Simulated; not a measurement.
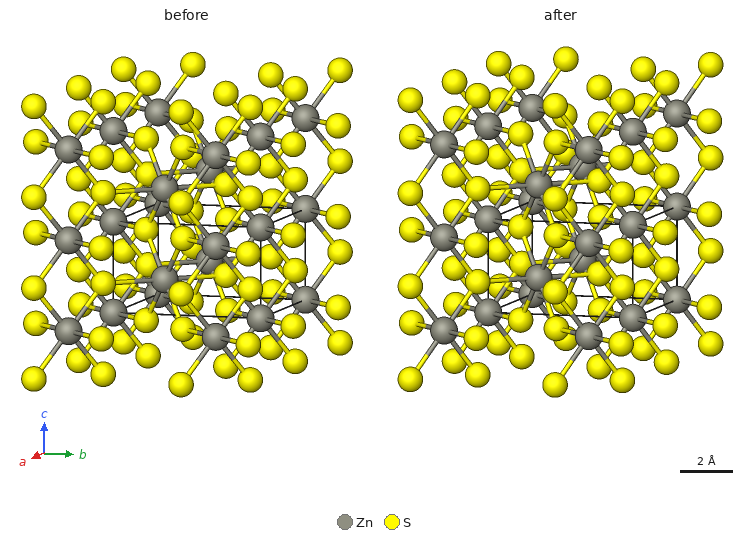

The structure of crystalline ZnS₂ (a generated structure, set up in P4_2/mnm) (coarse preliminary run) before (left) and after (right) a relaxation, at one scale.

The picture is a ball-and-stick view of the cell of the calculation, repeated 2 × 1 × 2 with one cell outlined, seen slightly off an axis.

Level of theory: DFT PBE, scalar-relativistic, plane waves, PAW.

Input file:
```yaml
crystal:
  lattice:
    - [5.9256435448, 0.0, 0.0]
    - [0.0, 5.9256435448, 0.0]
    - [0.0, 0.0, 3.52759413]
  atoms:
    - { symbol: Zn, position: [0.0, 0.0, 0.0] }
    - { symbol: Zn, position: [0.5, 0.5, 0.5] }
    - { symbol: S, position: [0.8195982324, 0.1804017676, 0.5] }
    - { symbol: S, position: [0.6804017676, 0.6804017676, 0.0] }
    - { symbol: S, position: [0.3195982324, 0.3195982324, 0.0] }
    - { symbol: S, position: [0.1804017676, 0.8195982324, 0.5] }
basis:
  ecutwfc: 420
kpoints:
  mp_grid: { grid: [4, 4, 6] }
hamiltonian:
  xc: pbe
scf:
  occupations: { method: gaussian, width: 0.1 }
  lower_state_search: "off"
output:
  forces: true
  stress: true
  eigenvalues: true
relax:
  adjacent_minimum: "off"
  f_tol: 0.04
  max_steps: 70
  cell: { stress_tol: 0.4 }
```

Launched with:
```bash
dft run input.yaml --threads 1 --pin off --max-ram 2560MiB --backend cpu --events-out ev --progress --plain --runs-dir out
```

**What changed between the two?**

The energy falls by 4.4 meV per atom in 2 accepted moves (3 points after the start). The largest force component goes from 0.024 to 0.025 eV/Å. Pressure: 0.09 GPa at the start and 0.08 GPa at the end. At 1 point the geometry stayed and the basis and grid were re-selected for the new cell (energy shift of less than 0.05 meV per atom at most each time). The largest moves relative to the cell, 0.018 Å, are those of S3, S4, S5 and S6. S3 goes along [1 −1 0]. Zn stays in place. The drawn cell changes as follows: a = b 5.926 → 5.827 Å (−1.7 %), c 3.528 → 3.614 Å (+2.4 %); the volume changes by −0.9 %. Some distances before and after: Zn1–S4 2.678 → 2.651 Å, Zn1–S3 2.323 → 2.329 Å. Bond angles that change, for instance: S3–Zn1–S6 81.2° → 78.2°, S3–Zn1–S3 98.8° → 101.8°, Zn1–S3–Zn1 98.8° → 101.8°. The space group stays P4_2/mnm (No. 136). The run took 23 s on 1 thread of Arm Neoverse V1, with other jobs on the host, peak memory 0.39 GiB.
